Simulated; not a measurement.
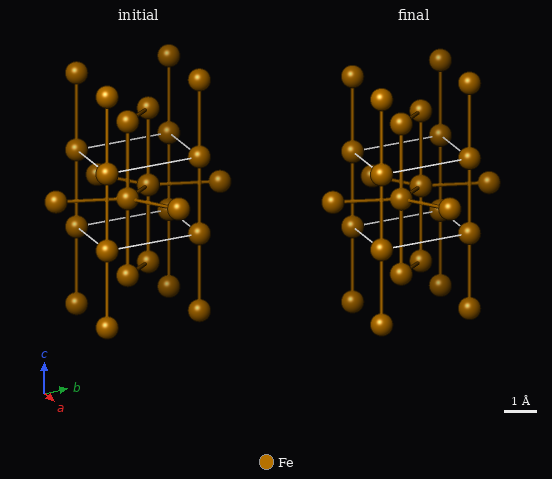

The structure of solid Fe (a generated structure, set up in P6/mmm) before (left) and after (right) a relaxation, at one scale.

Style: ball-and-stick. Shown: the cell of the calculation, slightly off an axis.

Phase: omega (AlB2-type).

Computed with an electronic-structure code, DFT, PBE, plane waves (420 eV) with PAW, scalar-relativistic. (plane-wave cutoff 420 eV; k-point mesh 9 × 9 × 13; occupations fermi dirac; smearing width 0.1 eV; no spin polarisation; cell and atoms relaxed; force threshold 0.01 eV/Å; at most 60 steps)

Summarise the run.

Answer. No atom moves by more than 0.005 Å relative to the cell. Cell: a = b 4.052 → 3.859 Å (−4.8 %), c 2.484 → 2.425 Å (−2.4 %). Volume −11.5 %. Among the contacts that change: Fe–Fe 2.649 → 2.537 Å, Fe–Fe 2.340 → 2.228 Å, Fe–Fe 2.484 → 2.425 Å. The space group stays P6/mmm (No. 191). After 5 accepted moves (7 points after the start) the energy has fallen by 126 meV per atom. All forces vanish by symmetry, so only the cell relaxes. The pressure goes from −25.36 to 0.00 GPa. The SCF was repeated twice at an unchanged geometry on a basis and grid sized afresh for the cell, which shifted the energy by 0.8 meV per atom at most.

Time and hardware: the PBE relaxation behind this (3 atoms in its input) took 61 s of wall time on one thread (processor not recorded). The program was a development build.
